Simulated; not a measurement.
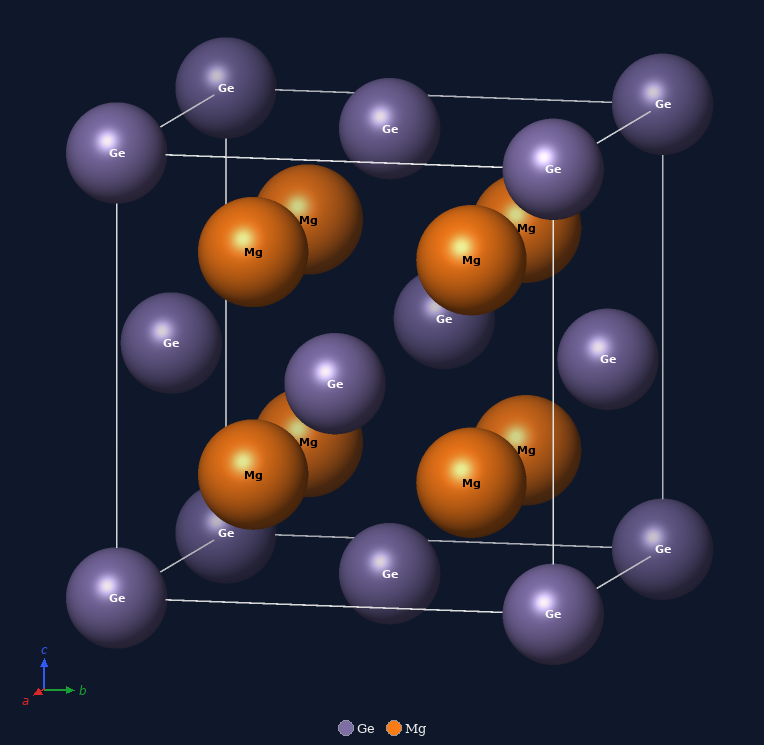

Crystal structure, spheres-only style, seen slightly off an axis. Thin lines show the conventional unit cell, with boundary atoms drawn in all their periodic places.

Mg$_{2}$Ge, antifluorite, space group Fm-3m (No. 225), a = 6.303 Å, b = 6.303 Å, c = 6.303 Å, α = 90.00°, β = 90.00°, γ = 90.00°. The starting point was a structure type filled with these elements by a generator (whether the compound takes this form wasn't checked). The cell was then strained or its atoms displaced on purpose. It was the input of a calculation with the program.

This one geometry was computed with an electronic-structure code (DFT, plane waves, PAW) at four levels of theory: r2SCAN with spin-orbit coupling, HSE06, PBE and r2SCAN. It was relaxed with r2SCAN and then strained.

How does the band gap change with the level of theory?

Answer. PBE: a gap of 0.11 eV, indirect; r2SCAN with spin-orbit coupling: a gap of 0.35 eV, indirect; r2SCAN: a gap of 0.41 eV, indirect; HSE06: a gap of 0.49 eV, indirect.

Collect the results in a table.

Answer.
| level | cutoff (eV) | k-mesh of the run's cell | gap (eV) | pressure (GPa) |
| --- | --- | --- | --- | --- |
| r2SCAN with spin-orbit coupling | 500 | 8×8×8 | 0.35 | 1.8 |
| HSE06 | 420 | 6×6×6 | 0.49 | 2.2 |
| PBE | 420 | 8×8×8 | 0.11 | 3.1 |
| r2SCAN | 500 | 8×8×8 | 0.41 | 1.8 |

Gaps are taken on the k-mesh, the band path or extra points of each run.

Time and hardware: 4 timed runs behind this (inputs of 3 atoms) needed 1.1 to 22 s of wall time each, on 2 threads of AMD EPYC 7R13 (Zen 3), plus one NVIDIA H100 GPU for 2 of the runs. For example: PBE single point, 1.1 s on 2 threads; r2SCAN single point, 2.6 s on 2 threads; HSE06 single point, 22 s on one NVIDIA H100 GPU, with 2 threads. This isn't a like-for-like benchmark. The hosts were shared with other jobs. The program was a development build.
